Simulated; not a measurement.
## What a change does: single-point calculation on Al$_{7}$InAs$_{8}$

System: Al$_{7}$InAs$_{8}$ (F-43m, 16 atoms in the cell).
Method of run A: DFT PBEsol, scalar-relativistic, plane waves, PAW, no spin polarisation.

The structure was built on a prototype by a generator; it need not be a known phase. Text and figures count atoms from 1; the logs count them from 0 in places.

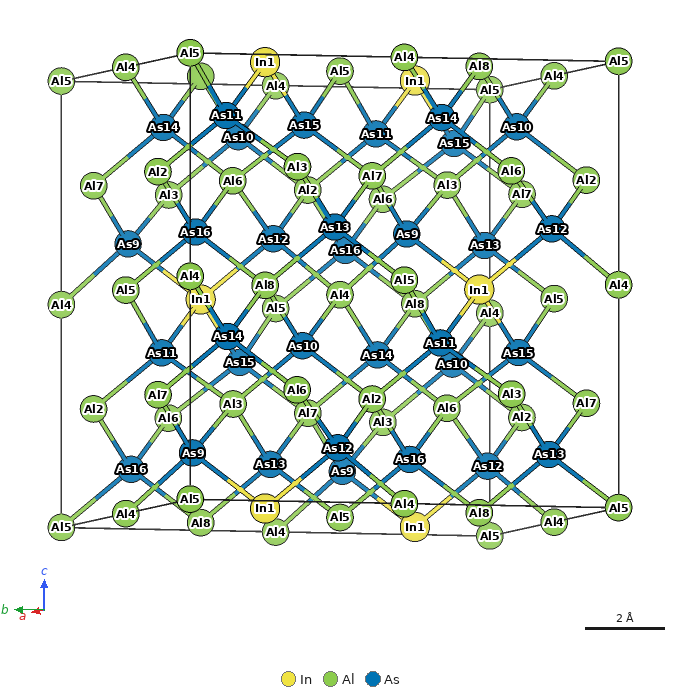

The structure (ball-and-stick view of the cell 4 times as large as that of the calculation, set on its symmetry axes, seen at an oblique angle; atoms are numbered from 1 in the order of the input). Near neighbours in the crystal (not all of them lie inside the picture): In has 4 As at 2.58 Å; Al has 4 As at 2.45 to 2.48 Å; As has 3 Al at 2.45 Å and 1 In at 2.58 Å; As has 4 Al at 2.48 Å.

The input, run A:
```yaml
crystal:
  lattice:
    - [5.7238382079, -5.7238382079, 0.0]
    - [5.7238382079, 0.0, 5.7238382079]
    - [0.0, -5.7238382079, 5.7238382079]
  atoms:
    - { symbol: In, position: [0.5, 0.0, 0.0] }
    - { symbol: Al, position: [0.5004298045, 0.0004298045, 0.4995701955] }
    - { symbol: Al, position: [0.5004298045, 0.4995701955, 0.0004298045] }
    - { symbol: Al, position: [0.5004298045, 0.4995701955, 0.4995701955] }
    - { symbol: Al, position: [-0.0004298045, 0.0004298045, 0.0004298045] }
    - { symbol: Al, position: [-0.0004298045, 0.0004298045, 0.4995701955] }
    - { symbol: Al, position: [-0.0004298045, 0.4995701955, 0.0004298045] }
    - { symbol: Al, position: [0.0, 0.5, 0.5] }
    - { symbol: As, position: [0.3697064445, 0.3908806665, 0.8697064445] }
    - { symbol: As, position: [0.3749564739, 0.3750145087, 0.3750145087] }
    - { symbol: As, position: [0.3697064445, 0.8697064445, 0.8697064445] }
    - { symbol: As, position: [0.3697064445, 0.8697064445, 0.3908806665] }
    - { symbol: As, position: [0.8750145087, 0.3750145087, 0.8749564739] }
    - { symbol: As, position: [0.8750145087, 0.3750145087, 0.3750145087] }
    - { symbol: As, position: [0.8908806665, 0.8697064445, 0.8697064445] }
    - { symbol: As, position: [0.8750145087, 0.8749564739, 0.3750145087] }
basis:
  ecutwfc: 420
kpoints:
  mp_grid: { grid: [4, 4, 4] }
  band_path: { path: [[0.0, 0.0, 0.0], [-0.010417, -0.010417, 0.0]], npoints: 1 }
hamiltonian:
  xc: pbesol
scf:
  occupations: { method: gaussian, width: 0.02 }
  n_extra_bands: 11
output:
  forces: true
  stress: true
  eigenvalues: true
```

Launched with:
```bash
dft run input.yaml --threads 4 --pin off --max-ram 10240MiB --backend cpu --events-out ev --progress --plain --runs-dir out
```

Hardware: 4 threads of Arm Neoverse V2, 24 GiB of memory available, shared host.

Output, shortened to warnings, some set-up lines, iterations and results (run A):
```
Basis set: ecut = 420 eV, 7391 PW (Γ), exchange–correlation on 120×120×120 points (8 copies of the dense FFT grid, shifted against one another)
Symmetry: 24 space group operations
k-points: 8 of 64 (time reversal used)
Initial density: superposition of atomic densities (neutral atoms: chi_scale 0, normalization atom), corrected by the library's trained network
[...]
SCF iter   1: F=—  HF=-47707.819611 eV  |F-HF|=—  |Δ(HF+E_count)|=         —  Δρ=3.08e-3  dr2=7.22e-2  ethr=1.77e-3  ⟨swp⟩=7.2  Hψ=2865  notcnv=0
SCF iter   2: F=—  HF=-47707.800591 eV  |F-HF|=—  |Δ(HF+E_count)|=   1.90e-2  Δρ=1.70e-3  dr2=2.17e-2  ethr=4.69e-5  ⟨swp⟩=3.1  Hψ=1085  notcnv=0  defer=34
SCF iter   3: F=—  HF=-47707.796080 eV  |F-HF|=—  |Δ(HF+E_count)|=   4.51e-3  Δρ=4.61e-4  dr2=1.77e-3  ethr=1.41e-5  ⟨swp⟩=2.2  Hψ=901  notcnv=0  defer=34
SCF iter   4: F=—  HF=-47707.795979 eV  |F-HF|=—  |Δ(HF+E_count)|=   1.01e-4  Δρ=1.75e-4  dr2=1.52e-4  ethr=1.15e-6  ⟨swp⟩=2.0  Hψ=1286  notcnv=0  defer=34
SCF iter   5: F=—  HF=-47707.796073 eV  |F-HF|=—  |Δ(HF+E_count)|=   9.42e-5  Δρ=4.54e-5  dr2=9.36e-6  ethr=9.90e-8  ⟨swp⟩=2.0  Hψ=1286  notcnv=0  defer=34
SCF iter   6: F=—  HF=-47707.796108 eV  |F-HF|=—  |Δ(HF+E_count)|=   3.44e-5  Δρ=1.13e-5  dr2=5.69e-7  ethr=6.08e-9  ⟨swp⟩=2.0  Hψ=1307  notcnv=0  defer=34
SCF iter   7: F=—  HF=-47707.796108 eV  |F-HF|=—  |Δ(HF+E_count)|=   6.03e-7  Δρ=3.99e-6  dr2=6.88e-8  ethr=6.49e-11  ⟨swp⟩=11.9  Hψ=3290  notcnv=0
SCF iter   8: F=-47707.796108 eV  HF=-47707.796108 eV  |F-HF|=5.57e-9  |Δ(HF+E_count)|=   5.88e-8  Δρ=1.14e-6  dr2=5.35e-9  ethr=4.47e-11  ⟨swp⟩=4.1  Hψ=2385  notcnv=0
SCF 1 converged in 8 iterations: F = -47707.796108 eV  dr2 = 5.35e-9
NSCF: frozen V_eff on 2 k-points
SCF converged after 8 iterations
Free energy (F): -47707.796108 eV
Harris-Foulkes:  -47707.796108 eV  (|F-HF|=5.57e-9)
Internal energy: -47707.796108 eV  (E = F + TS)
E sigma→0 (E₀):  -47707.796108 eV
Fermi energy:    7.109497 eV
--- Per-component energies (eV) ---
  E_band       = -2208.981639
  E_kinetic    = 1232.579644
  E_local      = -18391.732202  (includes V_loc(G=0)·N_el)
  E_nonlocal   = -4903.545504
  E_hartree    = 9638.529326
  E_xc         = -1117.365413
  E_vxc        = -936.712407  (∫ρ·V_xc dr)
  E_paw        = -21615.463782  (= ΣΔE_a)
  E_vpaw       = 1513.367808  (= ΣTr[D̂ρ^β])
  E_aug_tail   = 0.000074  (compensation charges beyond the density's cutoff)
  E_ewald      = -12558.899557
  E_core_change = 8.101305  (= ΣΔE_core)
  E_smearing   = -0.000000  (= −TS)
  E_closure    = 0.000000  (closes the sum)
  Σ components = -47707.796108   (vs F -47707.796108, Δ=0.00e0)
--- Forces (eV/Å), atoms counted from 1 ---
  atom   1  In     0.00000000    -0.00000000    -0.00000000
  atom   2  Al     0.00012728    -0.00000000     0.00000000
  atom   3  Al     0.00000000    -0.00012728     0.00000000
  atom   4  Al     0.00000000    -0.00000000    -0.00012728
  atom   5  Al     0.00000000    -0.00000000     0.00012728
  atom   6  Al     0.00000000     0.00012728    -0.00000000
  atom   7  Al    -0.00012728    -0.00000000    -0.00000000
  atom   8  Al     0.00000000    -0.00000000     0.00000000
  atom   9  As    -0.00029291    -0.00029291    -0.00029291
  atom  10  As    -0.00005178     0.00005178     0.00005178
  atom  11  As     0.00029291    -0.00029291     0.00029291
  atom  12  As     0.00029291     0.00029291    -0.00029291
  atom  13  As     0.00005178     0.00005178    -0.00005178
  atom  14  As     0.00005178    -0.00005178     0.00005178
  atom  15  As    -0.00029291     0.00029291     0.00029291
  atom  16  As    -0.00005178    -0.00005178    -0.00005178
  max |Σ_I F_I| component: 3.62e-16 eV/Å
--- Stress (GPa, compression-positive) ---
       -0.001141       0.000000      -0.000000
        0.000000      -0.001141       0.000000
       -0.000000       0.000000      -0.001141
  P = ⅓ Tr σ = -0.0011 GPa (-0.011 kbar)
```

Run B used a changed input.

The two runs side by side:

```csv
quantity,run A,run B
outcome,converged,converged
free energy per atom (eV),−2981.7373,−2981.6768
gap on the mesh (eV),1.34,1.31
pressure (GPa),0.00,0.24
largest force (eV/Å),0.001,0.030
SCF iterations,8,7
irreducible k-points,8,3
plane waves at Γ,7391,7391
wall time (shared host),9.6 s,3.1 s
```

What was changed in the input?

The change (lines with − go, lines with + come):
```diff
-  mp_grid: { grid: [4, 4, 4] }
+  mp_grid: { grid: [2, 2, 2] }
```

The free energy of run B is 60.5 meV per atom higher, which measures how much it depends on this numerical setting. The pressure goes from 0.00 to 0.24 GPa. The largest force goes from 0.001 to 0.030 eV/Å. The SCF takes 7 iterations against 8. The irreducible k-points go from 8 to 3. On the same kind of shared host run B took about 0.33 times as long.

Output, shortened to warnings, some set-up lines, iterations and results (run B):
```
Basis set: ecut = 420 eV, 7391 PW (Γ), exchange–correlation on 120×120×120 points (8 copies of the dense FFT grid, shifted against one another)
Symmetry: 24 space group operations
k-points: 3 of 8
Initial density: superposition of atomic densities (neutral atoms: chi_scale 0, normalization atom), corrected by the library's trained network
[...]
SCF iter   1: F=—  HF=-47706.841499 eV  |F-HF|=—  |Δ(HF+E_count)|=         —  Δρ=1.89e-3  dr2=2.81e-2  ethr=1.77e-3  ⟨swp⟩=8.0  Hψ=1108  notcnv=0
SCF iter   2: F=—  HF=-47706.831367 eV  |F-HF|=—  |Δ(HF+E_count)|=   1.01e-2  Δρ=1.02e-3  dr2=9.16e-3  ethr=1.83e-5  ⟨swp⟩=3.3  Hψ=566  notcnv=0  defer=8
SCF iter   3: F=—  HF=-47706.828845 eV  |F-HF|=—  |Δ(HF+E_count)|=   2.52e-3  Δρ=2.58e-4  dr2=7.13e-4  ethr=5.95e-6  ⟨swp⟩=2.0  Hψ=355  notcnv=0  defer=8
SCF iter   4: F=—  HF=-47706.828752 eV  |F-HF|=—  |Δ(HF+E_count)|=   9.31e-5  Δρ=9.44e-5  dr2=4.76e-5  ethr=4.63e-7  ⟨swp⟩=3.0  Hψ=462  notcnv=0  defer=8
SCF iter   5: F=—  HF=-47706.828813 eV  |F-HF|=—  |Δ(HF+E_count)|=   6.09e-5  Δρ=3.58e-5  dr2=6.56e-6  ethr=3.09e-8  ⟨swp⟩=2.0  Hψ=487  notcnv=0  defer=8
SCF iter   6: F=—  HF=-47706.828815 eV  |F-HF|=—  |Δ(HF+E_count)|=   1.60e-6  Δρ=1.27e-5  dr2=7.09e-7  ethr=4.26e-9  ⟨swp⟩=2.0  Hψ=487  notcnv=0  defer=8
SCF iter   7: F=-47706.828816 eV  HF=-47706.828816 eV  |F-HF|=3.62e-8  |Δ(HF+E_count)|=   9.60e-7  Δρ=3.18e-6  dr2=4.35e-8  ethr=6.49e-11  ⟨swp⟩=12.3  Hψ=1150  notcnv=0
SCF 1 converged in 7 iterations: F = -47706.828816 eV  dr2 = 4.35e-8
NSCF: frozen V_eff on 2 k-points
SCF converged after 7 iterations
Free energy (F): -47706.828816 eV
Harris-Foulkes:  -47706.828816 eV  (|F-HF|=3.62e-8)
Internal energy: -47706.828816 eV  (E = F + TS)
E sigma→0 (E₀):  -47706.828816 eV
Fermi energy:    7.134768 eV
--- Per-component energies (eV) ---
  E_band       = -2199.103784
  E_kinetic    = 1235.963153
  E_local      = -18402.582106  (includes V_loc(G=0)·N_el)
  E_nonlocal   = -4903.593963
  E_hartree    = 9648.536096
  E_xc         = -1117.598663
  E_vxc        = -937.157081  (∫ρ·V_xc dr)
  E_paw        = -21616.755155  (= ΣΔE_a)
  E_vpaw       = 1511.202591  (= ΣTr[D̂ρ^β])
  E_aug_tail   = 0.000074  (compensation charges beyond the density's cutoff)
  E_ewald      = -12558.899557
  E_core_change = 8.101305  (= ΣΔE_core)
  E_smearing   = -0.000000  (= −TS)
  E_closure    = -0.000000  (closes the sum)
  Σ components = -47706.828816   (vs F -47706.828816, Δ=0.00e0)
--- Forces (eV/Å), atoms counted from 1 ---
  atom   1  In     0.00000000    -0.00000000    -0.00000000
  atom   2  Al    -0.00939443    -0.00000000    -0.00000000
  atom   3  Al     0.00000000     0.00939443    -0.00000000
  atom   4  Al     0.00000000    -0.00000000     0.00939443
  atom   5  Al     0.00000000    -0.00000000    -0.00939443
  atom   6  Al     0.00000000    -0.00939443    -0.00000000
  atom   7  Al     0.00939443    -0.00000000     0.00000000
  atom   8  Al     0.00000000    -0.00000000     0.00000000
  atom   9  As     0.01721169     0.01721169     0.01721169
  atom  10  As     0.01267007    -0.01267007    -0.01267007
  atom  11  As    -0.01721169     0.01721169    -0.01721169
  atom  12  As    -0.01721169    -0.01721169     0.01721169
  atom  13  As    -0.01267007    -0.01267007     0.01267007
  atom  14  As    -0.01267007     0.01267007    -0.01267007
  atom  15  As     0.01721169    -0.01721169    -0.01721169
  atom  16  As     0.01267007     0.01267007     0.01267007
  max |Σ_I F_I| component: 6.21e-16 eV/Å
--- Stress (GPa, compression-positive) ---
        0.240815       0.000000      -0.000000
        0.000000       0.240815       0.000000
       -0.000000       0.000000       0.240815
  P = ⅓ Tr σ = 0.2408 GPa (2.408 kbar)
```
